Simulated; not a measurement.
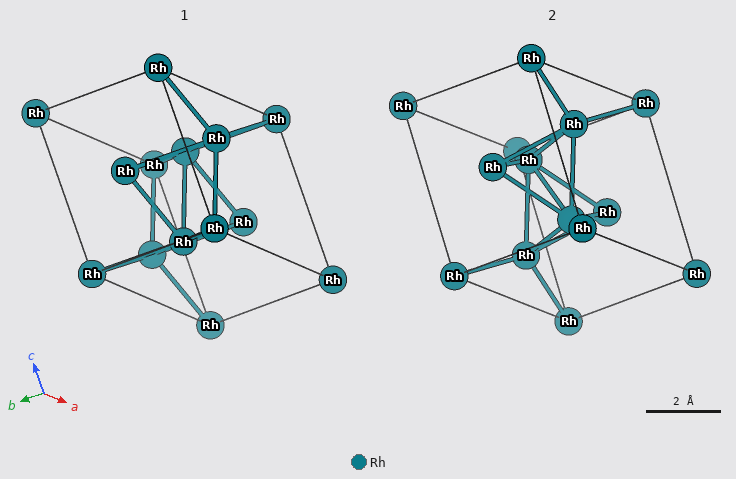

Two geometries of a crystal of Rh (built on the Hg_14 type) (coarse preliminary run), drawn at one scale. One is the start of a relaxation, the other its converged end. Style: ball-and-stick. Shown: the cell of the calculation, from a free direction.

Method: DFT PBE, scalar-relativistic, plane waves, PAW. (plane-wave cutoff 420 eV; k-point mesh 4 × 4 × 4; occupations gaussian; smearing width 0.1 eV; no spin polarisation; cell and atoms relaxed; force threshold 0.04 eV/Å; at most 70 steps)

Question: Which of the two is the end point?

Answer: Structure 1 is the relaxed one. Case: Hg type (P2_1/c, No. 14). The energy falls by 3.261 eV per cell of the calculation in 7 accepted moves (10 points after the start). The largest force component goes from 1.2 to 0.0019 eV/Å. The pressure goes from 9.25 to 0.02 GPa. The line search rejected the trial steps at points 5, 7 of the run, counted from 0. The SCF was repeated once at an unchanged geometry on a basis and grid sized afresh for the cell, which shifted the energy by 5.1 meV per cell of the calculation at most. The largest moves relative to the cell, 0.79 Å, are those of Rh atoms. The volume changes by −10.1 %, with a 4.471 → 4.634 Å (+3.6 %), b 4.860 → 4.644 Å (−4.5 %), c 4.855 → 4.638 Å (−4.5 %), β 114.4° → 120.0°. Near-neighbour distances that change, for instance: Rh–Rh 3.852 → 2.675 Å, Rh–Rh 3.595 → 2.679 Å, Rh–Rh 3.470 → 2.677 Å, Rh–Rh 2.653 → 3.282 Å. New near contacts form: Rh–Rh (3.22 → 2.68 Å), Rh–Rh (3.47 → 2.68 Å), Rh–Rh (3.59 → 2.68 Å), Rh–Rh (3.85 → 2.67 Å). Among the angles between lasting bonds that change: Rh–Rh–Rh 126.5° → 75.5°, Rh–Rh–Rh 143.0° → 180.0°, Rh–Rh–Rh 92.4° → 60.0°. The space group (tolerance 0.01 Å) goes from P2_1/c (No. 14) to I4/mmm (No. 139).

Cost: the PBE cell relaxation behind this (6 atoms in its input) took 2 min of wall time on one thread (processor not recorded). The program was a development build.
